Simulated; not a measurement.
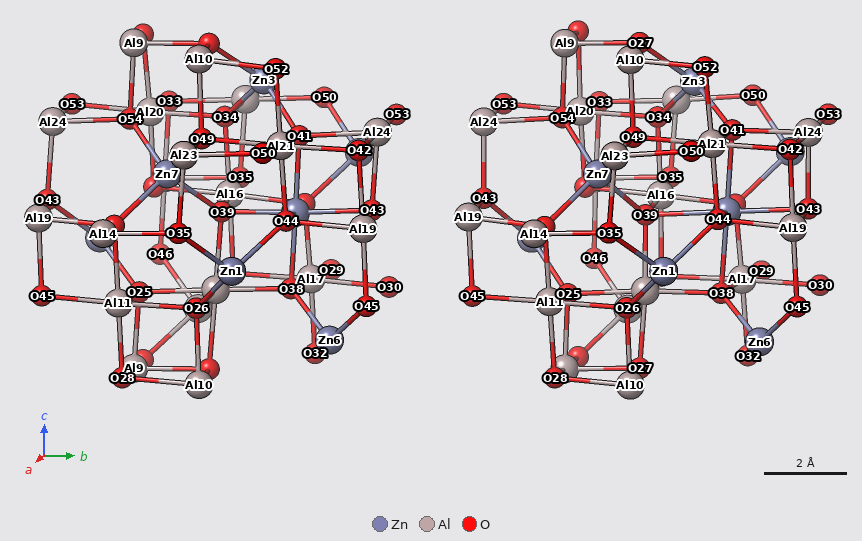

Two geometries of a defect cell of composition Zn8Al16O32, drawn at one scale. One is the start of a relaxation, the other its converged end. A ball-and-stick model of the atoms within 5.0 Å of the atom that moves most (axes of the cell of the calculation (origin shifted)), seen slightly off an axis.

These are results of DFT, PBEsol, PAW, plane waves, not measurements. Settings: plane-wave cutoff 420 eV; k-point mesh 1 × 1 × 1; mesh shifted by (0.25, 0.25, 0.25); no spin polarisation; atoms relaxed in a fixed cell; force threshold 0.03 eV/Å; at most 80 steps.

**Which one is relaxed?**

The right one is the relaxed one. An O atom moves most: 0.22 Å roughly along [−1 −3 −2]. By element the largest moves are O 0.22 Å, Al 0.06 Å, Zn 0.05 Å. The lattice vectors keep their values. Near-neighbour distances that change, for instance: O–Zn 1.870 → 2.080 Å, O–Zn 1.905 → 2.080 Å, Al–O 1.977 → 1.807 Å, Al–O 1.957 → 1.791 Å. Among the angles between lasting bonds that change: Zn–O–Zn 122.8° → 113.0°, Zn–O–Zn 122.6° → 114.1°, O–Zn–O 106.5° → 114.6°. Over 3 accepted moves (4 points after the start) the energy falls by 2.990 eV per cell of the calculation. Largest force component: 3.7 eV/Å at the start, 0.027 eV/Å at the end. 1 step only repeated the SCF at the same geometry. Cost: 24 s on 8 threads of Arm Neoverse-V2, peak memory 1 GiB.

Limits of the set-up: the periodic images lie only 8.1 Å apart, so the values are limited by the cell's size.
